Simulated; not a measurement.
System: rocksalt SnS, space group Fm-3m, 2 atoms in the primitive cell, relaxed with r2SCAN; cubic a = 5.807 Å. Starting point: HSE06, built-in PAW set, no spin polarisation, no spin-orbit coupling, 4×4×4 k mesh, 420 eV cutoff, fixed occupations. Many-body step: G0W0 with empty bands 184, screening cutoff 140 eV and frequency treatment contour deformation.

In HSE06 the smallest gap over these k points is 0.51 eV, with direct gaps of 0.51 eV at L, 2.16 eV at (0.00, 0.25, −0.25) and 3.49 eV at W.

Question: What does G0W0 give?

Answer: Over the k points that were corrected, the smallest gap goes from 0.51 eV in HSE06 (direct at L) to 0.59 eV in G0W0 (direct at L), a change of +0.08 eV (+16 %). Counted from the valence top, the lowest empty level moves by +0.08 eV at L, +0.01 eV at (0.00, 0.25, −0.25) and −0.04 eV at W; over the 4 points that were corrected the shifts run from −0.04 to +0.08 eV: a spread of 0.12 eV on a mean of 0.01 eV, so one scissor shift describes this level only roughly. Only two empty levels a point were corrected, so a higher one could drop under them. The top filled level also moves against the valence top, by +0.22 eV at (0.00, 0.25, 0.25). The quasiparticle weight (renormalisation factor) lies between 0.60 and 0.73 for the top filled and first empty levels.

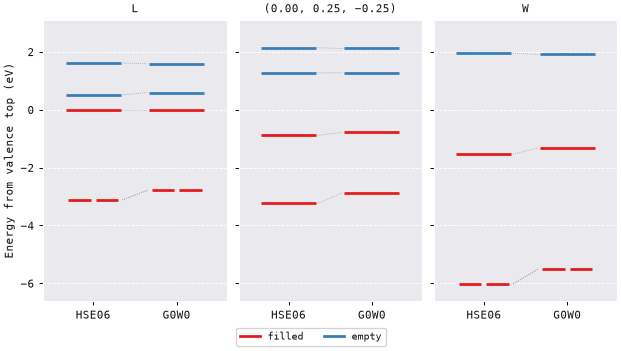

Levels at L, (0.00, 0.25, −0.25) and W in HSE06 and in G0W0, each set counted from its own valence top. Degenerate partners of corrected states are drawn at the same energy at named points, and can be missing at the others.

| k point | HSE06 direct gap (eV) | G0W0 direct gap (eV) |
| --- | --- | --- |
| L | 0.51 | 0.59 |
| (0.00, 0.25, −0.25) | 2.16 | 2.05 |
| W | 3.49 | 3.23 |

The k mesh is coarse (spacing up to 0.47 Å⁻¹), so the values aren't converged, least of all with exact exchange. The GW screening of so narrow a gap isn't settled on this k mesh. Spin-orbit coupling is left out, which matters for Sn. The PAW data sets were made with another functional. The usual form of SnS is layered orthorhombic. Bands, cutoffs and mesh are finite, so these values aren't at the basis limit.

Cost: the run behind this (2 atoms in its input) took 68 s (wall time) on 2 threads (processor not recorded). The command was `dft run input.yaml --threads 2 --pin off --max-ram 3686MiB --backend cpu --events-out ev --progress --plain --runs-dir out`. The program was a development build.
